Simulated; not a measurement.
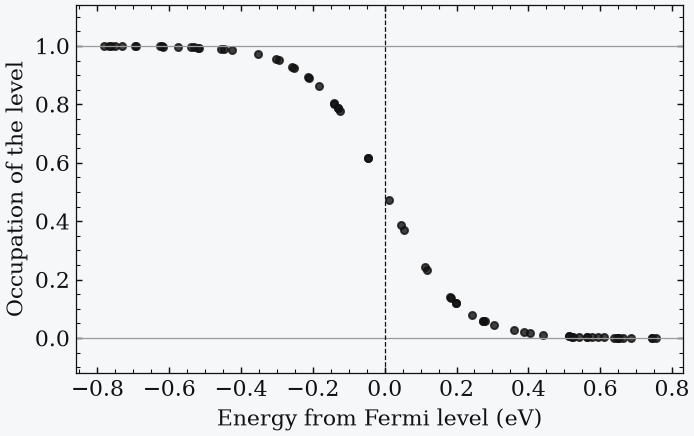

Occupations of the one-electron levels of the k mesh against their energy, from a run on Al3Cu, space group Pm-3m, 4 atoms in the cell, with the program.

### Which smearing scheme was used (Fermi-Dirac, Gaussian, Methfessel-Paxton or cold), and about what width?

Fermi-Dirac smearing with a width of 0.1 eV. The occupations stay between 0 and 1 and have long exponential tails; the slope at the Fermi level is 1/(4 × width).

The run behind this (4 atoms in its input) needed 3.2 s on one thread of AMD EPYC 7R43 (Zen 3). The host was shared with other jobs. The program was a development build.
